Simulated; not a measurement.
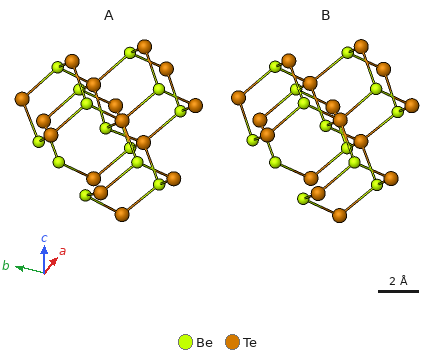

Two geometries of a defect cell of composition Be32Te31, drawn at one scale. One is the start of a relaxation, the other its converged end. A ball-and-stick model of the atoms within 5.0 Å of the atom that moves most (axes of the cell of the calculation (origin shifted)), seen from a free direction.

These are results of DFT, PBEsol, PAW, plane waves, not measurements. (plane-wave cutoff 420 eV; k-point mesh 1 × 1 × 1; mesh shifted by (0.25, 0.25, 0.25); no spin polarisation; atoms relaxed in a fixed cell; force threshold 0.03 eV/Å; at most 80 steps)

Question: Which of the two is the end point?

Answer: Structure A is the relaxed one. The atoms of the start lie slightly off their symmetric places, so part of the fall in energy undoes that. Over 3 geometry steps the energy falls by 0.431 eV per cell of the calculation. Largest force component: 0.6 eV/Å at the start, 0.021 eV/Å at the end. The largest moves, 0.20 Å, are those of Be atoms. By element the largest moves are Be 0.20 Å, Te 0.11 Å. The cell doesn't change. Near-neighbour distances that change, for instance: Be–Te 2.346 → 2.443 Å, Be–Te 2.507 → 2.426 Å, Be–Te 2.399 → 2.460 Å, Be–Te 2.378 → 2.428 Å. Bond angles that change, for instance: Be–Te–Be 107.3° → 113.4°, Te–Be–Te 110.7° → 105.8°, Te–Be–Te 109.7° → 106.1°. The run took 4.6 s on 1 × NVIDIA GB200 with 8 threads of Arm Neoverse-V2, peak memory 1.9 GiB.
